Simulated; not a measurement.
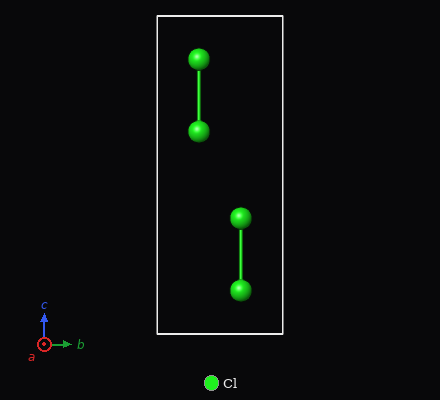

Cl (P6_3/mmc, No. 194): the end point of a relaxation with DFT PBEsol, scalar-relativistic, plane waves, PAW; the starting structure was generated, so it need not be a known form of this composition.

```xyz
4
Lattice="4.0212 0.0000 0.0000 -2.0106 3.4825 0.0000 0.0000 0.0000 8.8083" Properties=species:S:1:pos:R:3 pbc="T T T"
Cl    0.0000    2.3216    3.2040
Cl    2.0106    1.1608    7.6082
Cl    2.0106    1.1608    5.6042
Cl    0.0000    2.3216    1.2001
```

Question: What will a dark-field STEM-like image along [100] show? Simulated incoherent Z contrast: every atom adds Z^1.7 spread by a probe of 1.11 Å full width; channelling and multiple scattering are left out. The probe carries 15 % of its weight in a tail 2.5 times as wide. The display is stretched by a gamma of 0.8; percentages refer to the linear signal.

Answer: The columns repeat on a rectangular net of 3.48 × 8.81 Å (plane group p2mg). All columns are alike (Cl). The shortest distance between visible columns is 2.00 Å in projection. Along the beam the structure repeats every 4.02 Å (by the cell; the image doesn't show it).

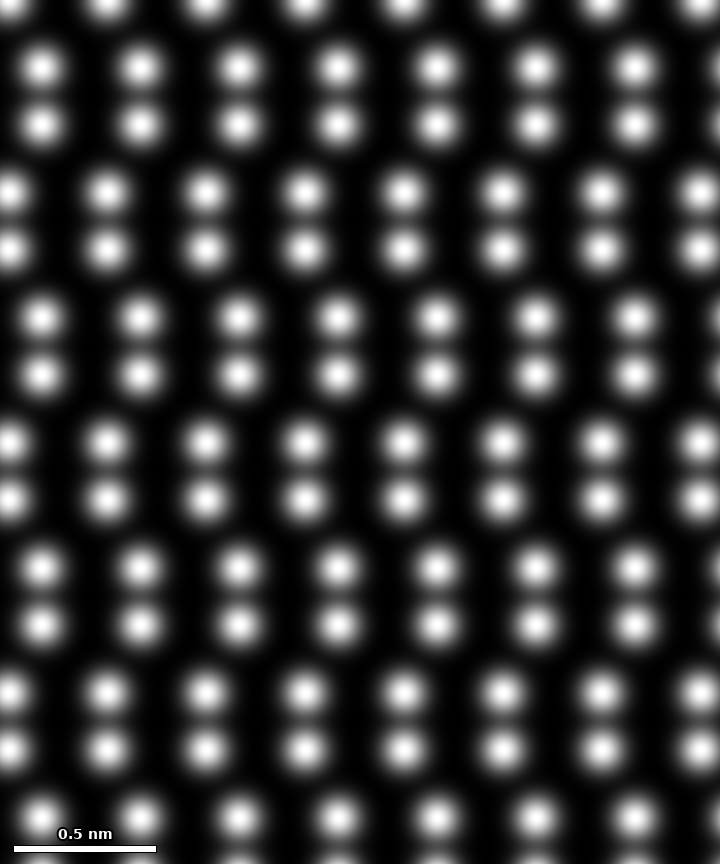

The simulated image.

Timing: the PBEsol cell relaxation behind this (4 atoms in its input) took 3.1 min of wall time on one thread (processor not recorded). The program was a development build.
